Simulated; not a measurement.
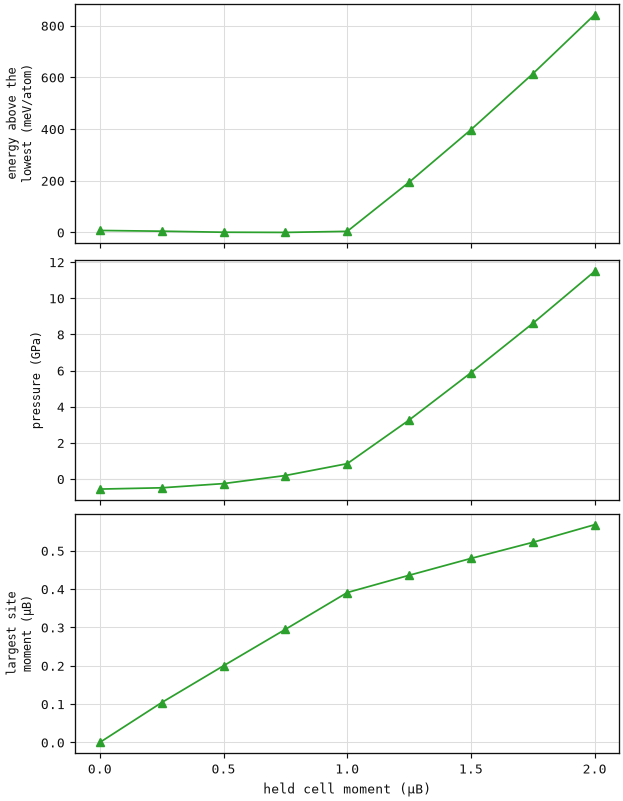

Method: fixed-spin-moment curve at fixed atoms: the total collinear moment of the cell is held, energies count from the lowest point of the curve, pressure is positive in compression; plane-wave DFT of a periodic cell. Level: r2SCAN, collinear spin.

cell charge 0 e; exact exchange fraction 0; potentials PAW default; wave cutoff 500 eV; k mesh 18x18x10; k shift none; occupation rule Gaussian; occupation width 0.1 eV.

Cell as given: a = 3.058 Å, b = 3.058 Å, c = 4.866 Å, α = 90.00°, β = 90.00°, γ = 120.00°; 3 atoms.

Energy above the lowest, pressure and largest site moment against held cell moment for TaO₂, space group P-3m1 (No. 164) (cell built by us, not taken from a database).

The energy above the lowest is 8 meV/atom at held cell moment 0.00 μB and 843 meV/atom at 2.00 μB; the lowest computed point is at held cell moment 0.75 μB (0 meV/atom), in a single well. The pressure rises from −0.6 GPa at held cell moment 0.00 μB to 11.5 GPa at 2.00 μB, and changes sign near 0.64 μB. The largest site moment rises from 0.000 μB at held cell moment 0.00 μB to 0.568 μB at 2.00 μB.

Note: one run started without moments; not tested for a lower state.

Time and hardware: 9 timed runs behind this (r2SCAN single point; inputs of 3 atoms) needed 32 to 83 s of wall time each (median 73 s), on one thread of Arm Neoverse V1. Launch command: `dft run input.yaml --threads 1 --pin off --max-ram 2560MiB --backend cpu --events-out ev --progress --plain --runs-dir out`. The hosts were shared, and the program was a development build.
